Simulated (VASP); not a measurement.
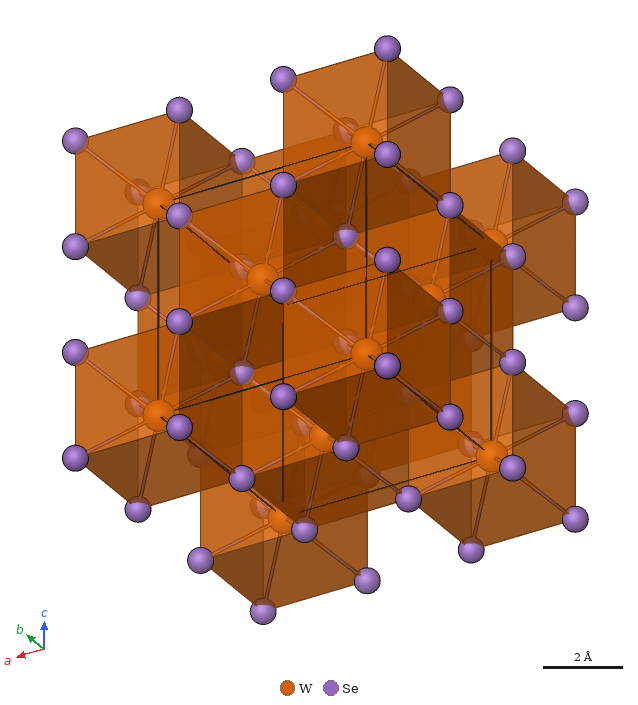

The crystal in a polyhedral representation, seen from a general direction. Atoms at the boundary of the conventional unit cell (the box) are drawn once for each face, edge or corner they touch. Some atoms of the next cells are drawn as well.

WSe₂, space group Fm-3m (No. 225), a = 6.18 Å, b = 6.18 Å, c = 6.18 Å, α = 90.00°, β = 90.00°, γ = 90.00°.

Computational set-up: VASP, DFT, PBE, plane waves, PAW, a cutoff energy of 520 eV, k-points about 0.22 Å⁻¹ apart, Fermi-Dirac smearing of 0.02 eV.

Question: Metal or not?

Answer: No gap: in this calculation bands cross the Fermi level.

Question: How far is the cell from zero pressure?

Answer: The computed pressure is 0.8 GPa (compressed: it would expand).

The structure was taken from a structure type filled with these elements by a generator (whether the compound takes this form wasn't checked). Earlier steps of the study may have refined or changed the cell and positions. It was run through VASP as a DFT input.

Time and hardware: the PBE single point behind this (3 atoms in its input) took 61 s (wall time) on one MPI rank of Intel Xeon Platinum 8488C. Launch command: `mpirun -np 1 vasp_std`. The host was shared with other jobs.
